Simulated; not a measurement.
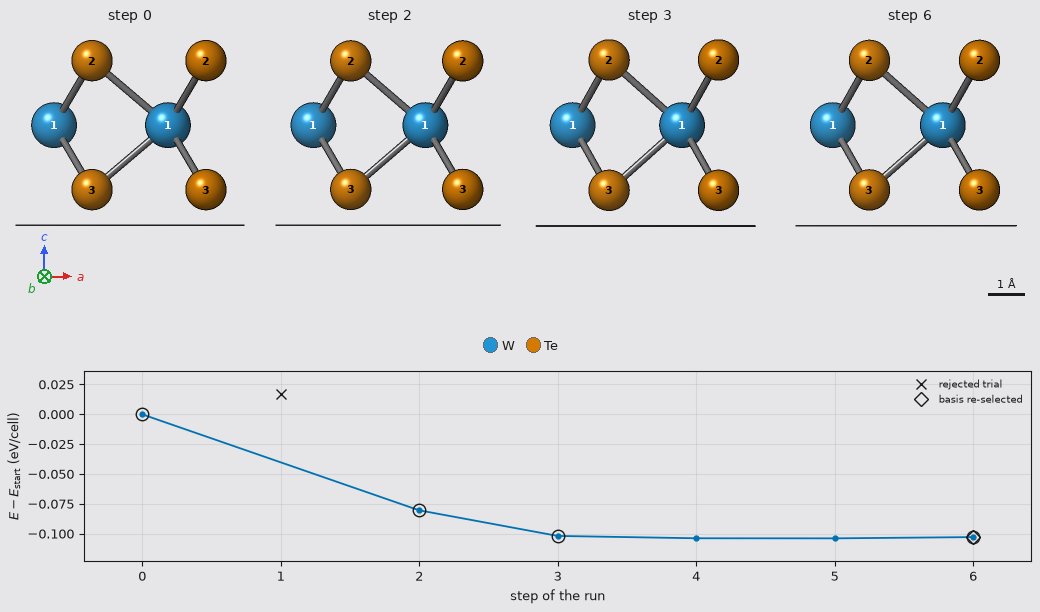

Frames of a relaxation of a slab of composition Te2W, marked on the history of the run. Style: ball-and-stick. Shown: the 2 × 2 repeat of the cell, outlined in the plane, without the vacuum, along the b axis.

The calculation used DFT PBE, scalar-relativistic, plane waves, PAW. (plane-wave cutoff 420 eV; k-point mesh 12 × 12 × 1; occupations gaussian; smearing width 0.02 eV; no spin polarisation; cell and atoms relaxed; force threshold 0.005 eV/Å; at most 80 steps)

**What happens along the run?**

The largest moves, 0.007 Å, are those of Te2 and Te3. Te3 goes along the normal (−c). W stays in place. In the plane the drawn cell goes a 7.366 → 7.117 Å (−3.4 %), b 7.366 → 7.117 Å (−3.4 %). Near-neighbour distances that change, for instance: W1–Te2 2.790 → 2.740 Å. Bond angles that change, for instance: Te2–W1–Te3 80.7° → 82.9°. The energy falls by 0.103 eV per cell of the calculation in 4 accepted moves (6 points after the start). Largest force component: 0.52 eV/Å at the start, 0.0002 eV/Å at the end. The line search rejected the trial step at point 1 of the run, counted from 0. At 1 point the geometry stayed and the basis and grid were re-selected for the new cell (energy shift of 1.1 meV per cell of the calculation at most each time). The program noted that it reset the height of the cell. The run took 55 s on 4 threads of Arm Neoverse V1 (shared host), peak memory 0.71 GiB. Energy changes below include the shifts from bases selected anew. From step 0 to 2: energy −80.4 meV per cell of the calculation. From step 2 to 3: Te atoms move most (0.03 Å), energy −21.4 meV per cell of the calculation. From step 3 to 6: energy −1.0 meV per cell of the calculation.

```tsv
step	E − E(0), meV/atom	largest force component, eV/Å	note
0	0.00	0.5249	
1	5.71	1.4183	rejected
2	-26.79	0.1465	
3	-33.94	0.0699	
4	-34.59	0.0258	
5	-34.61	0.0004	
6	-34.26	0.0002	same geometry, new basis
```
